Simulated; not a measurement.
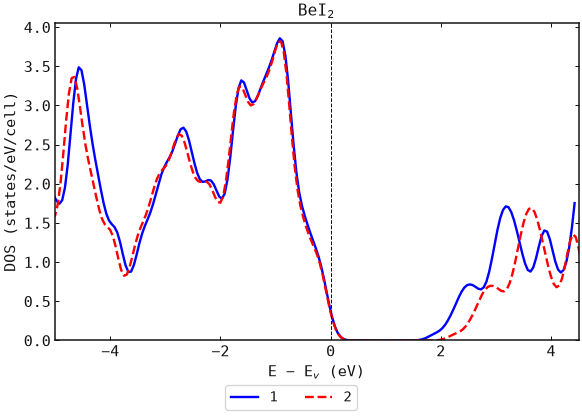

Total densities of states of BeI2, space group C2/m, 3 atoms in the cell, CdCl2 (3R octahedral) bulk type, uniaxial (x) strain −4.0%, by two methods on the same cell. The curves are built from the levels of the k mesh with Gaussians 0.3 eV wide, which also blur the band edges. Each is counted from its own valence-band top.

Question: Which curve is which? The methods: r2SCAN, PBE.

Answer: 1 is PBE; 2 is r2SCAN. PBE gives a gap of 1.84 eV and r2SCAN gives a gap of 2.21 eV.

Settings. PBE: DFT, PBE, plane waves, PAW, no spin polarisation, 8×8×8 k mesh, 420 eV cutoff, Fermi-Dirac smearing of 0.02 eV. r2SCAN: DFT, r2SCAN, plane waves, PAW, no spin polarisation, 8×8×8 k mesh, 500 eV cutoff.

Spin-orbit coupling is left out, which matters for I.

Wall times with 3 atoms in the input: PBE single point, 8.6 s; r2SCAN single point, 21 s. They ran on 4 threads (processor not recorded). This isn't a like-for-like benchmark. The program was a development build.
